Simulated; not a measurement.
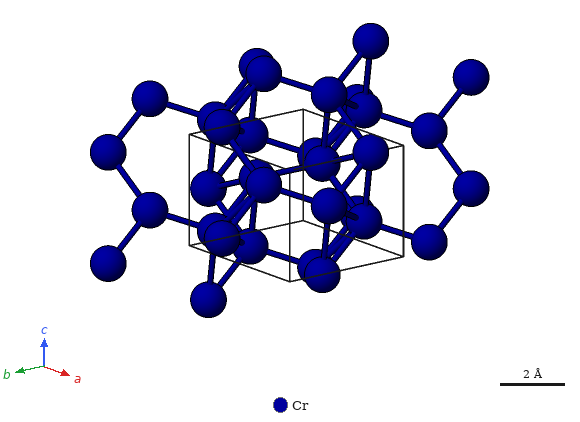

Starting structure of crystalline Cr (built on the alpha-gallium_64 type) (coarse preliminary run). The picture is a ball-and-stick view of the cell of the calculation, repeated 2 × 2 × 2 with one cell outlined, seen from a free direction.

Case: alpha-gallium type (Cmce, No. 64).

These are results of an electronic-structure code, DFT r2SCAN, scalar-relativistic, plane waves, PAW, not measurements.

The input:
```yaml
crystal:
  lattice:
    - [2.0102088612, -3.4069312307, 0.0]
    - [2.0102088612, 3.4069312307, 0.0]
    - [0.0, 0.0, 4.0257655634]
  atoms:
    - { symbol: Cr, position: [0.1525, 0.8475, 0.0785] }
    - { symbol: Cr, position: [0.6525, 0.3475, 0.4215] }
    - { symbol: Cr, position: [0.8475, 0.1525, 0.9215] }
    - { symbol: Cr, position: [0.3475, 0.6525, 0.5785] }
basis:
  ecutwfc: 500
kpoints:
  mp_grid: { grid: [6, 6, 4] }
hamiltonian:
  xc: r2scan
scf:
  occupations: { method: gaussian, width: 0.1 }
  lower_state_search: "off"
output:
  forces: true
  stress: true
  eigenvalues: true
relax:
  adjacent_minimum: "off"
  f_tol: 0.04
  max_steps: 70
  cell: { stress_tol: 0.4 }
```

**What does the optimiser find from here?**

Over 14 accepted moves (16 points after the start) the energy falls by 2.397 eV per cell of the calculation. The largest force component goes from 0.84 to 0.0032 eV/Å. The pressure goes from −5.71 to 0.19 GPa. At 2 points the geometry stayed and the basis and grid were re-selected for the new cell (energy shift of 33.1 meV per cell of the calculation at most each time). The largest moves relative to the cell, 0.29 Å, are those of Cr1, Cr2, Cr3 and Cr4. Cr2 goes along [−1 1 3]. The drawn cell changes as follows: a = b 3.956 → 4.760 Å (+20.3 %), c 4.026 → 2.769 Å (−31.2 %), γ 118.9° → 131.3°; the volume changes by −14.5 %. Near-neighbour distances that change, for instance: Cr1–Cr1 4.026 → 2.769 Å, Cr1–Cr2 3.322 → 2.402 Å, Cr1–Cr3 2.491 → 2.850 Å, Cr1–Cr3 (another image) 2.172 → 2.270 Å. New near contacts form: Cr1–Cr2 (3.32 → 2.40 Å), Cr3–Cr4 (3.32 → 2.40 Å). Bond angles that change, for instance: Cr4–Cr1–Cr4 113.1° → 67.6°, Cr3–Cr1–Cr4 106.5° → 146.2°, Cr2–Cr1–Cr3 99.5° → 90.0°. The space group (tolerance 0.01 Å) goes from Cmce (No. 64) to Fmmm (No. 69).

Final geometry:

```
Cr
1.0
     1.96323   -4.33674    0.00000
     1.96323    4.33674    0.00000
     0.00000    0.00000    2.76890
Cr
4
Direct
  0.13088 0.86912 0.99987
  0.63088 0.36912 0.50013
  0.86912 0.13088 0.00013
  0.36912 0.63088 0.49987
```

After the run, drawn alike:

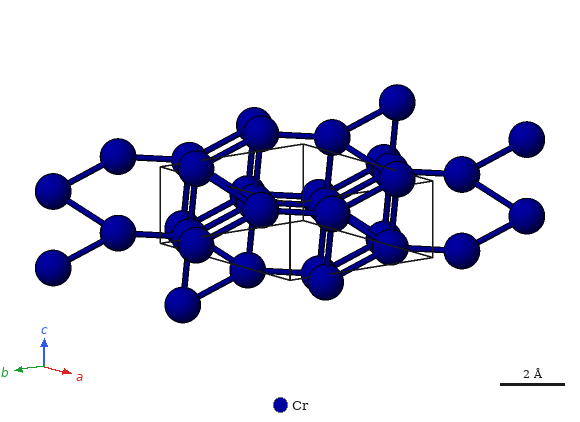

Limits of the set-up: the k-point mesh may be coarse for a cell with partly filled bands.

Time and hardware: the r2SCAN cell relaxation behind this (4 atoms in its input) took 25 s on 4 threads (processor not recorded). The program was a development build.
